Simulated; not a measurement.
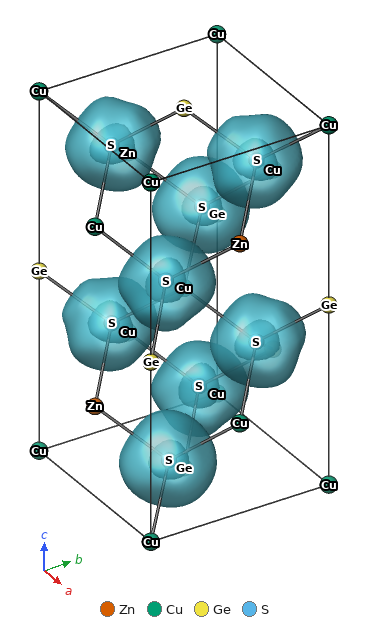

*ZnCu$_{2}$GeS$_{4}$. Isosurface of the ELF at 0.65 (cyan), seen at an oblique angle. Core shells and regions of very low density are left out. Sticks mark near contacts.*

Space group I-4; a generated structure, not necessarily the stable one; computed without spin polarisation.

Method: DFT r2SCAN, scalar-relativistic, plane waves, PAW.

In a PAW calculation such maps are meaningful between the atoms, not at the nuclei.

**Identify the bonds, lone pairs and shells in this picture.**

At this value the surface marks out eight regions on S in which the atom's valence shell and bonds are merged, counted in one cell of 16 atoms. Regions shared between cells count once. Profiles from the grid: Cu–S (2.26 Å): the ELF peaks at about 0.90 in the valence shell of S, 0.8 Å from its nucleus, and is about 0.45 at the midpoint. Ge–S (2.26 Å): the ELF peaks at about 0.85 in the valence shell of S, 0.9 Å from its nucleus, and is about 0.75 at the midpoint.

Time and hardware: the run behind this (8 atoms in its input) needed 76 s of wall time on 4 threads of Arm Neoverse N1, with a peak memory of 1.2 GiB. The host was shared, so the time is rough. The program was a development build.
